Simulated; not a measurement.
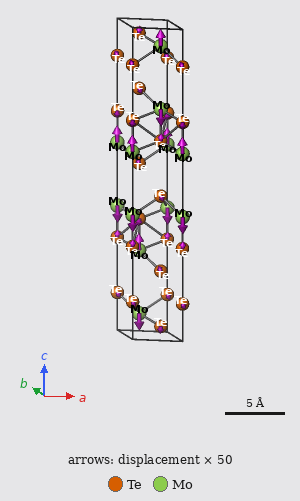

A relaxation of crystalline Te2Mo (built on the K2O-12 type type). The starting structure is drawn; purple arrows show the displacements (the part carried along by the change of the cell is left out), magnified 50 times.

Style: ball-and-stick. Shown: the conventional cell (3 times the calculation's cell), slightly off an axis. Lengths and directions refer to the drawn axes.

These are results of an electronic-structure code, DFT, r2SCAN+rVV10, plane waves, PAW, not measurements. (plane-wave cutoff 500 eV; k-point mesh 6 × 6 × 4; occupations fermi dirac; smearing width 0.03 eV; no spin polarisation; cell and atoms relaxed; force threshold 0.01 eV/Å; at most 120 steps)

Atoms of which element are displaced furthest, and by how much?

Molybdenum: up to 0.031 Å, against 0.014 Å for tellurium.

Describe the change and its energy.

The largest moves relative to the cell, 0.031 Å, are those of Mo atoms. Largest moves by element: Mo 0.031 Å, Te 0.014 Å. Cell: a = b 4.388 → 4.401 Å (+0.3 %), c 27.243 → 27.869 Å (+2.3 %). Volume +2.8 %. Near-neighbour distances that change, for instance: Mo–Te 2.949 → 2.984 Å, Mo–Te 2.938 → 2.971 Å, Mo–Te 2.756 → 2.775 Å, Te–Te 3.195 → 3.211 Å. The space group stays C2/m (No. 12). After 5 accepted moves (6 points after the start) the energy has fallen by 4.9 meV per atom. Largest force component: 0.21 eV/Å at the start, 0.0053 eV/Å at the end. Pressure: 1.97 GPa at the start and 0.01 GPa at the end. At 1 point the geometry stayed and the basis and grid were re-selected for the new cell (energy shift of 0.2 meV per atom at most each time).

The r2SCAN+rVV10 relaxation behind this (6 atoms in its input) took 1.9 min (wall time) on 2 threads of AMD EPYC 7R13 (Zen 3), with a peak memory of 1.3 GiB. Command: `dft run input.yaml --threads 2 --pin off --max-ram 20275MiB --backend cpu --events-out ev --progress --plain --runs-dir out`. The host was shared with other jobs. The program was a development build.
